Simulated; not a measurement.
A periodic structure is given below.

```cif
data_structure
_symmetry_space_group_name_H-M 'P 63/m m c'
_symmetry_Int_Tables_number 194
_cell_length_a 2.2640
_cell_length_b 2.2640
_cell_length_c 3.5634
_cell_angle_alpha 90.000
_cell_angle_beta 90.000
_cell_angle_gamma 120.000
_cell_volume 15.82
loop_
_atom_site_label
_atom_site_type_symbol
_atom_site_symmetry_multiplicity
_atom_site_Wyckoff_symbol
_atom_site_fract_x
_atom_site_fract_y
_atom_site_fract_z
_atom_site_occupancy
Be1 Be 2 d 0.33333 0.66667 0.75000 1
```

**Characterise the structure given above.**

The element is beryllium. Space group P6_3/mmc (No. 194), lattice primitive hexagonal. Among the common structure types it is hexagonal close-packed (Mg type). The cell holds two atoms. Each Be atom has twelve Be in an anticuboctahedral arrangement at 2.21 to 2.26 Å around it. The bonds build a three-dimensional framework.

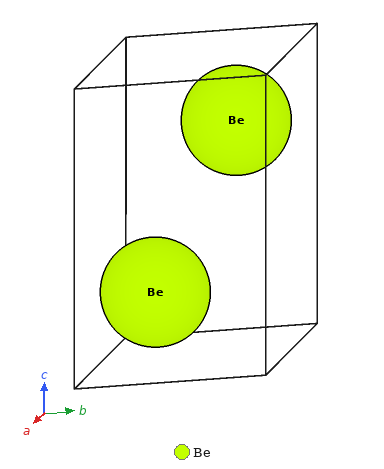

The structure above is drawn in spheres-only style and viewed slightly off an axis. The lines enclose the conventional unit cell; boundary atoms appear with their images. Colours: beryllium green.

It goes back to a structure based on an entry of the Crystallography Open Database. A relaxation with DFT PBE, scalar-relativistic, plane waves, PAW gave the geometry drawn.

The PBE cell relaxation behind this (2 atoms in its input) needed 48 s of wall time on one thread of Intel Xeon at 2.5 GHz (Skylake/Cascade Lake), with a peak memory of 0.44 GiB. Command: `dft run input.yaml --threads 1 --pin off --max-ram 2560MiB --backend cpu --events-out ev --progress --plain --runs-dir out`. The host was shared, and the program was a development build.
